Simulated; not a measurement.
System: InGa3N4 (ordered alloy on wurtzite lattice), space group Cm (No. 8), 8 atoms in the primitive cell, relaxed with r2SCAN.

```
Ga N In
1.0
     6.03156   -1.63311   -0.00100
     6.03156    1.63311   -0.00100
    -2.64882    0.00000    5.02592
Ga N In
3 4 1
Cartesian
  -0.9218 0.0000 1.6476
  0.6114 0.0000 4.6000
  3.8583 0.0000 4.2105
  9.4618 0.0000 0.6379
  -1.1610 0.0000 3.6517
  2.1073 0.0000 3.3991
  6.0576 0.0000 1.1017
  7.9341 0.0000 2.1051
```

Method: PBE, built-in PAW set, no spin polarisation, no spin-orbit coupling, 8×8×6 k mesh, 420 eV cutoff.

What will the band structure look like? The path is Γ–C|C2–Y2–Γ–M2–D|D2–A–Γ|L2–Γ–V2.

A semiconductor. The gap along this path is 1.03 eV and direct: both edges lie at Γ. The top valence level at Γ is a single band, not degenerate (spin aside). The next level lies only 0.11 eV lower. The direct gaps are 3.53 eV at Y2, 1.03 eV at Γ and 3.82 eV at A.

LDA, GGA and most meta-GGA functionals understate gaps. The cell is at 5 GPa in this functional. The cell was built by a generator and needn't be a form met in nature.

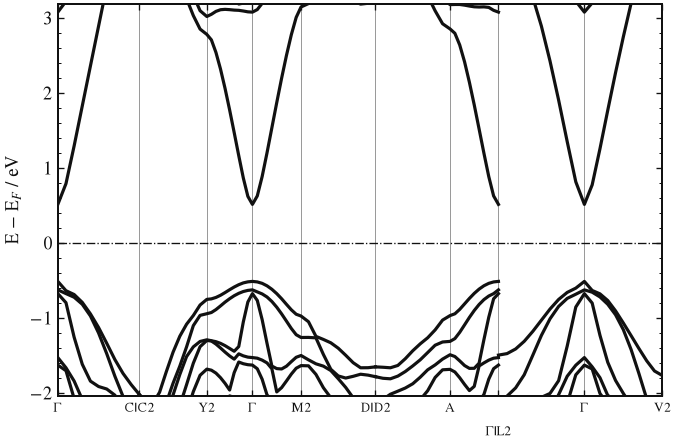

Band structure. Energies are counted from the Fermi level.

The PBE band structure behind this (8 atoms in its input) took 6.3 s of wall time on 4 threads of AMD EPYC 9R45 (Zen 5), with a peak memory of 0.69 GiB. Launch command: `dft run input.yaml --threads 4 --pin off --max-ram 6451MiB --backend cpu --events-out ev --progress --plain --runs-dir out`. The host was shared with other jobs. The program was a development build.
